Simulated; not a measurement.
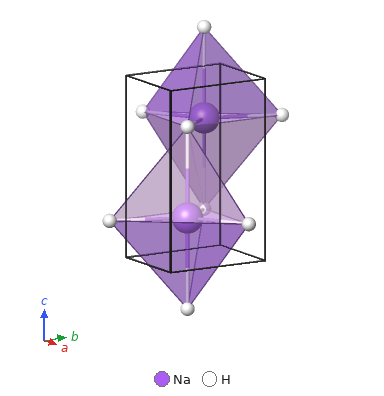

Crystal structure, polyhedral style, seen slightly off an axis. The parallelepiped is the conventional unit cell. A few atoms beyond the faces are included.

NaH, space group P6_3/mmc (No. 194), a = 3.819 Å, b = 3.819 Å, c = 4.920 Å, α = 90.00°, β = 90.00°, γ = 120.00°. The model was built from a structure type filled with these elements by a generator (whether the compound takes this form wasn't checked). The cell was then strained or its atoms displaced on purpose. The program was used for an electronic-structure calculation on it.

This one geometry was computed with an electronic-structure code (DFT, plane waves, PAW) at three levels of theory: HSE06, PBE and r2SCAN. It was relaxed with r2SCAN and then strained.

### How does the band gap change with the level of theory?

PBE: a gap of 3.55 eV, indirect; r2SCAN: a gap of 3.91 eV, indirect; HSE06: a gap of 4.53 eV, indirect.

### Collect the results in a table.

| level | cutoff (eV) | k-mesh of the run's cell | gap (eV) | pressure (GPa) |
| --- | --- | --- | --- | --- |
| HSE06 | 420 | 6×6×4 | 4.53 | 1.3 |
| PBE | 420 | 12×12×6 | 3.55 | 1.5 |
| r2SCAN | 500 | 12×12×6 | 3.91 | 1.2 |

Gaps are taken on the k-mesh, the band path or extra points of each run.

Wall time of the runs with 4 atoms in the input: PBE single point, 0.95 s; r2SCAN single point, 2.4 s; HSE06 single point, 15 s. They ran on 4 threads (processor not recorded). Each time covers all that its run computed. The program was a development build.
